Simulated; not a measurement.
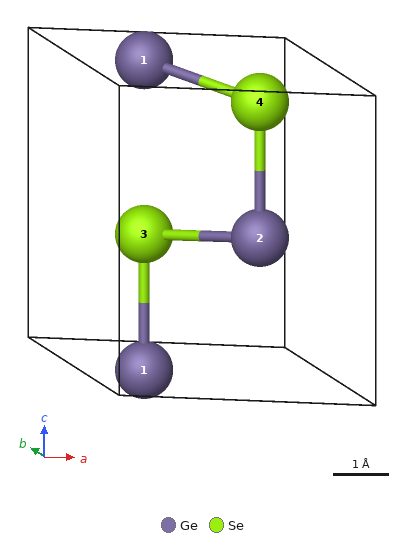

*The structure (ball-and-stick view of the cell of the calculation, seen slightly off an axis; atoms are numbered from 1 in the order of the input).*

Single-point calculation, with input and output: GeSe

- system: GeSe (P6₃mc, 4 atoms in the cell)
- method: DFT, PBE, plane waves, PAW

The structure was built on a prototype by a generator. The geometry comes from this level: r2SCAN.

**Input file**
```yaml
crystal:
  lattice:
    - [4.7590846653, 0.0, 0.0]
    - [-2.3795423327, 4.1214882189, 0.0]
    - [0.0, 0.0, 5.8306803792]
  atoms:
    - { symbol: Ge, position: [0.3333333333, 0.6666666667, -0.0317964688] }
    - { symbol: Ge, position: [0.6666666667, 0.3333333333, 0.4682035312] }
    - { symbol: Se, position: [0.3333333333, 0.6666666667, 0.4067964688] }
    - { symbol: Se, position: [0.6666666667, 0.3333333333, 0.9067964688] }
kpoints:
  mp_grid: { grid: [6, 6, 4] }
hamiltonian:
  xc: pbe
scf:
  occupations: { method: fixed }
  n_extra_bands: 5
  max_iter: 51
output:
  forces: true
  stress: true
  eigenvalues: true
total_charge: 100
```

Run as:
```bash
dft run input.yaml --threads 4 --pin off --max-ram 3686MiB --backend cpu --events-out ev --progress --plain --runs-dir out
```

**What the program printed**
```
Error: inconsistent input (total_charge): 100 leaves -40.000 electrons of the 60 valence electrons — a charged cell must keep at least one electron
```

**What the run reported**

| quantity | value |
| --- | --- |
| outcome | refused by the program |
| space group (tolerance 0.01 Å) | P6₃mc (186) |
| hardware | 4 threads of Intel Xeon (Sapphire Rapids), 176 GiB of memory available, shared host |

**What went wrong**

Some settings of this run were drawn to be unusual or wrong. The program refused the input: “inconsistent input (total_charge): 100 leaves -40.000 electrons of the 60 valence electrons — a charged cell must keep at least one electron”

The run behind this (4 atoms in its input) lasted 0.06 s of wall time on 4 threads of Intel Xeon Platinum 8488C (Sapphire Rapids). The machine was shared, and the program was a development build.
